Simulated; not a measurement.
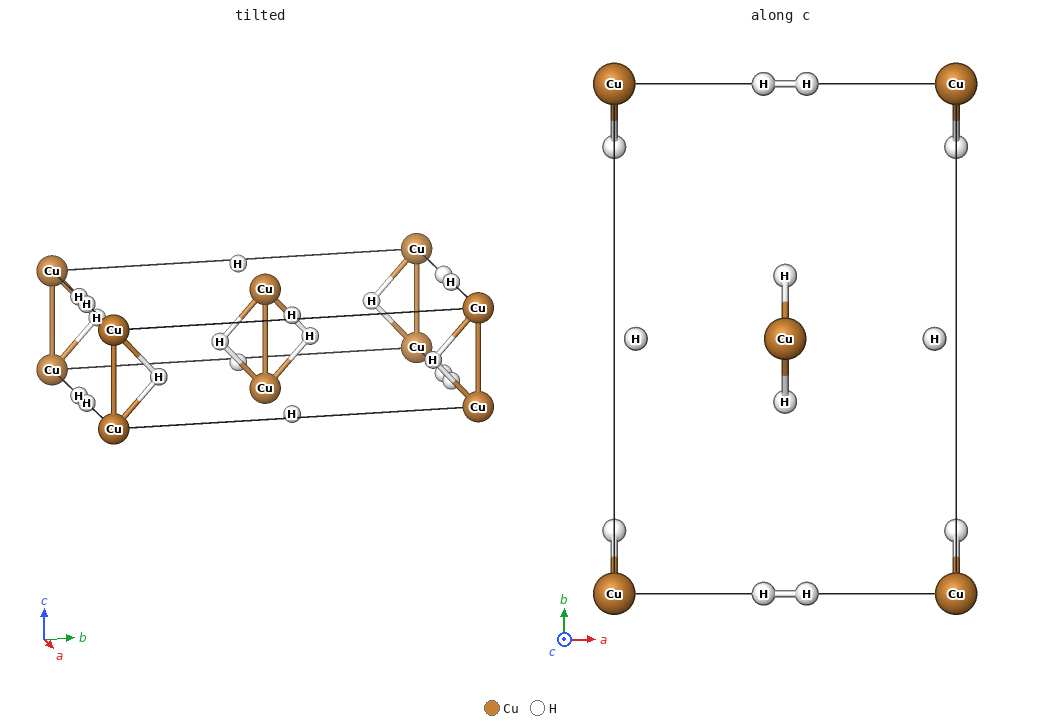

Shown here is a ball-and-stick view of the crystal, taken slightly off an axis and along the c axis. The conventional unit cell is outlined; an atom on or near a face, edge or corner is repeated at each equivalent position. Cell: a = 5.95 Å, b = 8.88 Å, c = 2.40 Å, α = 90.00°, β = 90.00°, γ = 90.00°.

It derives from a structure type filled with these elements by a generator (whether the compound takes this form wasn't checked). Earlier steps of the study may have refined or changed the cell and positions. A calculation with the program used it as input.

Question: Caption:

Answer: It has the composition CuH4. Space group: Cmmm (No. 65). Lattice: base-centred orthorhombic. Counting shared atoms by their share gives 2 Cu, 8 H, or 10 atoms. By contacts within bonding range, the coordination numbers are Cu 6 and H 1 to 2 (mean 1.5).

The numbers come from an electronic-structure code, DFT PBE, scalar-relativistic, plane waves, PAW, using E_cut = 420 eV, k-points about 0.16 Å⁻¹ apart, Gaussian smearing of 0.1 eV, no spin polarisation.

Question: What is the band gap, if any?

Answer: No gap: in this calculation bands cross the Fermi level.

Question: Predict the Bader charges.

Answer: Cu +0.49 e; H -0.24 to -0.01 e.

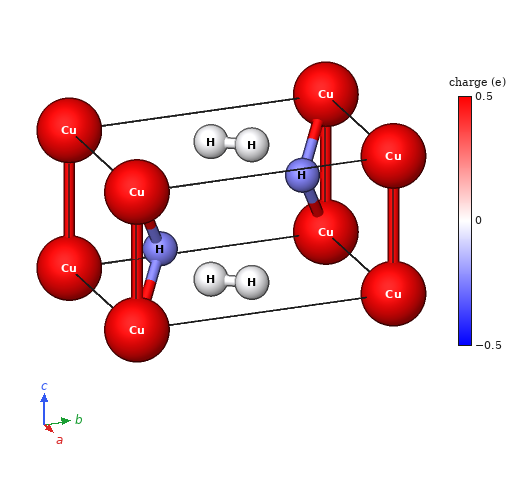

The atoms coloured by those charges. The run's cell of 5 atoms is drawn, so axes and origin can differ from the first picture.

Question: Do the forces and the stress vanish for this geometry?

Answer: Yes. All forces vanish to within 0.01 eV/Å. The pressure is 0.0 GPa, close to zero.

Time and hardware: the PBE single point behind this (5 atoms in its input) took 42 s of wall time on one thread of Intel Xeon 6975P-C (Granite Rapids), with a peak memory of 0.64 GiB. Launch command: `dft run input.yaml --threads 1 --pin off --max-ram 2048MiB --backend cpu --events-out ev --progress --plain --runs-dir out`. The host was shared, and the program was a development build.
